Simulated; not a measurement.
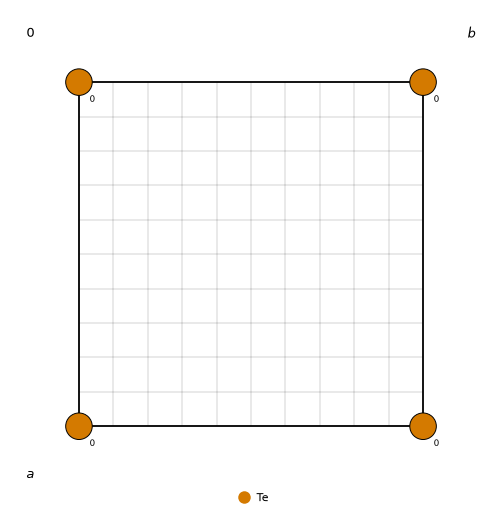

Plan of a unit cell projected along c (a down the page, b across); the numbers are heights as fractions of c, and atoms on the cell's edges are repeated. The grid marks tenths of a and b. Source: the geometry relaxed with DFT, revPBE, plane waves (420 eV) with PAW, scalar-relativistic; the starting structure was generated, so it need not be a known form of this composition. Geometry calculated from the standardised cell; symmetry tolerance 0.002 Å.

a = 3.222 Å, b = 3.222 Å, c = 3.222 Å, α = 90.00°, β = 90.00°, γ = 90.00°.

**What does the cell contain?**

1 Te: Te, Z = 1.

**Which space group?**

No. 221, Pm-3m, primitive cubic.

**Give the independent sites, coordinates to two places.**

```csv
atom,site,symmetry,x,y,z
Te,1a,m-3m,0.00,0.00,0.00
```

Timing: the revPBE relaxation behind this took 2.5 s (wall time) on 2 threads (processor not recorded). The program was a development build.
